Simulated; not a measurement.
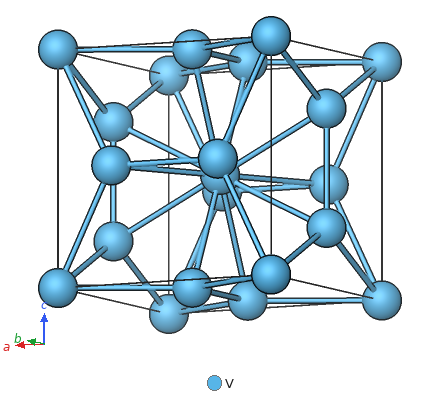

V (Pm-3n, No. 223): the end point of a relaxation with the program, DFT, BLYP, plane waves (420 eV) with PAW, scalar-relativistic; the starting structure was generated, so it need not be a known form of this composition.

```yaml
crystal:
  lattice:
    - [4.83330, 0.00000, 0.00000]
    - [0.00000, 4.83330, 0.00000]
    - [0.00000, 0.00000, 4.83330]
  atoms:
    - { symbol: V, position: [0.00000, 0.00000, 0.00000] }
    - { symbol: V, position: [0.50000, 0.50000, 0.50000] }
    - { symbol: V, position: [0.25000, 0.00000, 0.50000] }
    - { symbol: V, position: [0.75000, 0.00000, 0.50000] }
    - { symbol: V, position: [0.50000, 0.25000, 0.00000] }
    - { symbol: V, position: [0.50000, 0.75000, 0.00000] }
    - { symbol: V, position: [0.00000, 0.50000, 0.25000] }
    - { symbol: V, position: [0.00000, 0.50000, 0.75000] }
```

What will a map of the projected electrostatic potential along [001] show? Computed as the sum of neutral-atom potentials (tabulated electron scattering factors, B = 0.5 Å²) projected along the beam and smoothed by 0.25 Å; brighter is more positive.

Answer. The columns repeat on a square net with a repeat of 4.83 Å (plane group p4mm). The brightest columns hold 2 V per repeat; in falling brightness follow 1 V (about 50 %). Brightness is counted from the darkest point of the image. The shortest distance between visible columns is 1.21 Å in projection (between V columns). Along the beam the structure repeats every 4.83 Å (by the cell; the image doesn't show it).

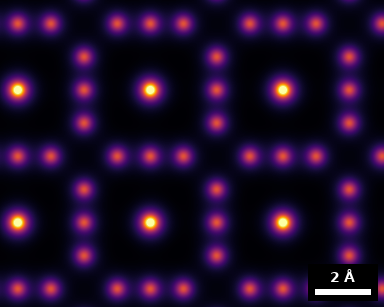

The simulated image.

What mean inner potential do neutral atoms give for this crystal?

Answer. About 28 V (the sum of the forward scattering factors over the cell volume; bonding usually lowers the true value).

Time and hardware: the BLYP relaxation behind this (8 atoms in its input) took 5 s (wall time) on 4 threads of Arm Neoverse V2, with a peak memory of 0.51 GiB. Launch command: `dft run input.yaml --threads 4 --pin off --max-ram 8192MiB --backend cpu --events-out ev --progress --plain --runs-dir out`. The host was shared, and the program was a development build.
